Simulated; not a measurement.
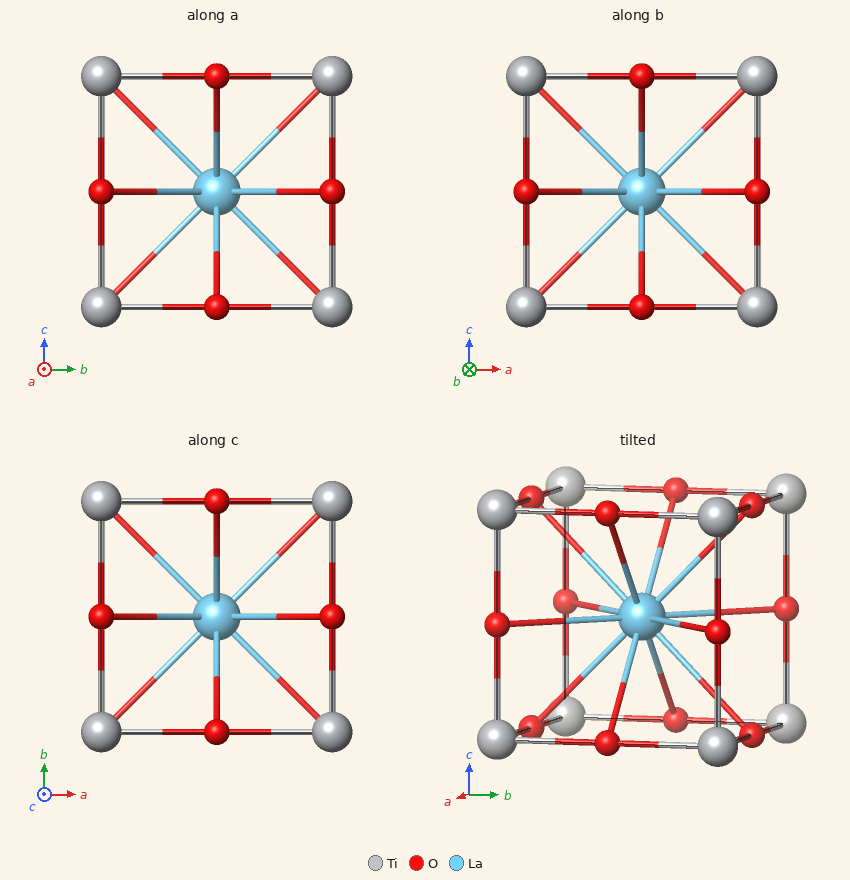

This ball-and-stick model is shown along the a axis, along the b axis, along the c axis and slightly off an axis. Atoms at the boundary of the conventional unit cell (the box) are drawn once for each face, edge or corner they touch.

Lattice parameters: a = 4.032 Å, b = 4.032 Å, c = 4.032 Å, α = 90.00°, β = 90.00°, γ = 90.00°. Put a along x and b in the xy plane.

From the views, write a POSCAR file.

Answer.
```
Ti O La
1.0
     4.032    0.000    0.000
     0.000    4.032    0.000
     0.000    0.000    4.032
Ti O La
1 3 1
Direct
  0.0000 0.0000 0.0000
  0.5000 0.0000 0.0000
  0.0000 0.5000 0.0000
  0.0000 0.0000 0.5000
  0.5000 0.5000 0.5000
```

The model is a generated cell, made by putting these elements into a known structure type (the compound may or may not exist in this form); its atoms and cell weren't optimised. It went into a calculation with the program.

Cost: the run behind this (10 atoms in its input) needed 1.7 min of wall time on 2 threads (processor not recorded). The program was a development build.
